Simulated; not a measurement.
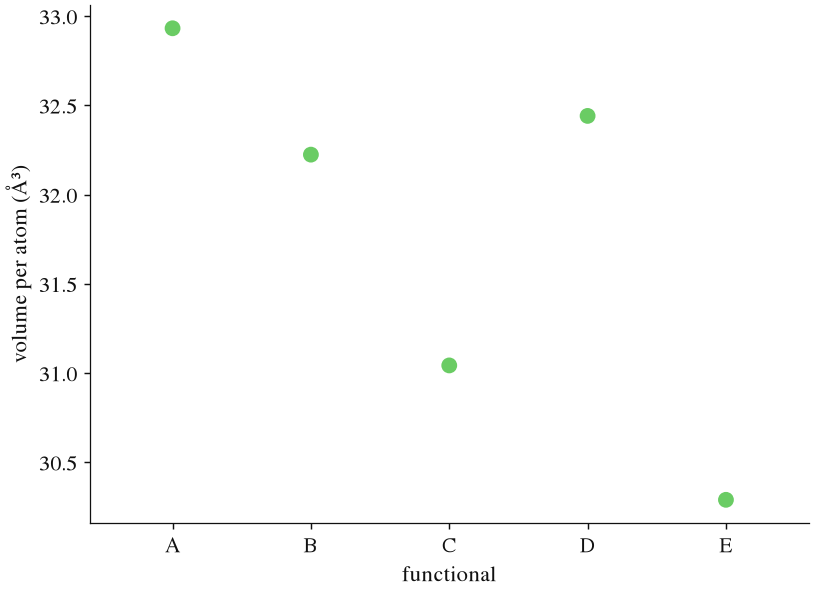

Plotted: volume per atom by functional for SnTe. The labels are replaced by letters. In alphabetical order the cases are: HSE06; LDA; PBE; PBEsol; r2SCAN.

Calculation: relaxed lattice of one prototype by several density functionals, zero stress, symmetry kept, spin-unpolarised plane waves.

- prototype: rocksalt
- atoms in cell: 2
- periodic directions: 3

Q: Which letter stands for which functional?

A: A: PBE (32.9 Å³); B: HSE06 (32.2 Å³); C: PBEsol (31.0 Å³); D: r2SCAN (32.4 Å³); E: LDA (30.3 Å³).

Time and hardware: 5 timed runs behind this took 1.5 to 17 s of wall time each (median 1.9 s), on 4 threads of Intel Xeon Platinum 8581C (Emerald Rapids). Shared hosts; development build.
